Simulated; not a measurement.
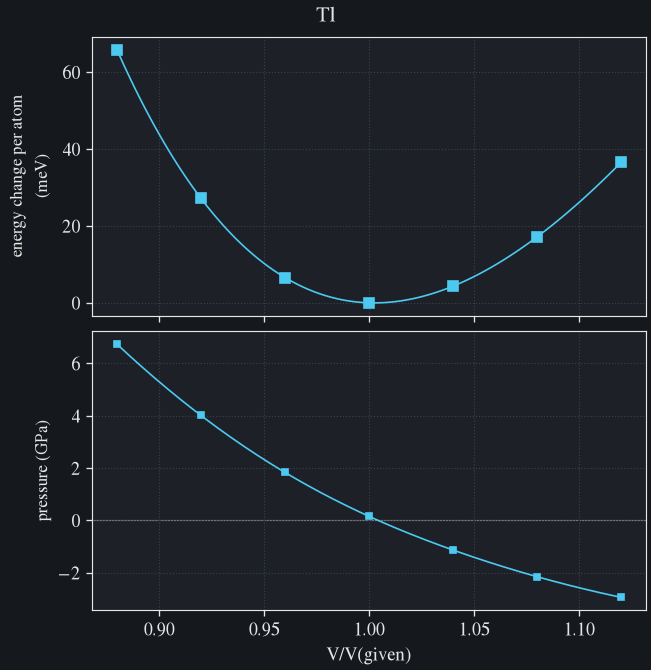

The picture above shows the energy change per atom and pressure against V/V(given) for Tl, space group Pm-3m (No. 221).

Cell as given: a = 3.084 Å, b = 3.084 Å, c = 3.084 Å, α = 90.00°, β = 90.00°, γ = 90.00°; 1 atom.

Method: plane-wave DFT, scalar-relativistic PAW made under PBE with cores redone for the functional, no dispersion; the given relaxed cell is scaled uniformly, energy at zero smearing counts from the unscaled cell, pressure at the given Fermi-Dirac smearing is positive in compression. Level: LDA, no spin polarisation.

wave cutoff 420 eV; smearing width 0.1 eV; k mesh 12×12×12.

V(given) is 29.34 Å³/atom.

Q: Give the fitted equation-of-state parameters.

A: A third-order Birch–Murnaghan fit gives V0 = 29.41 Å³/atom, B0 = 36.6 GPa and B′ = 5.3.

Q: Read off the course of the pressure.

A: It falls from 6.74 GPa at V/V(given) 0.88 to −2.95 GPa at 1.12, and changes sign near 1.00.

Timing: 7 timed runs behind this needed 0.97 to 1.4 s of wall time each (median 1.1 s), on 2 threads (processor not recorded). The program was a development build.
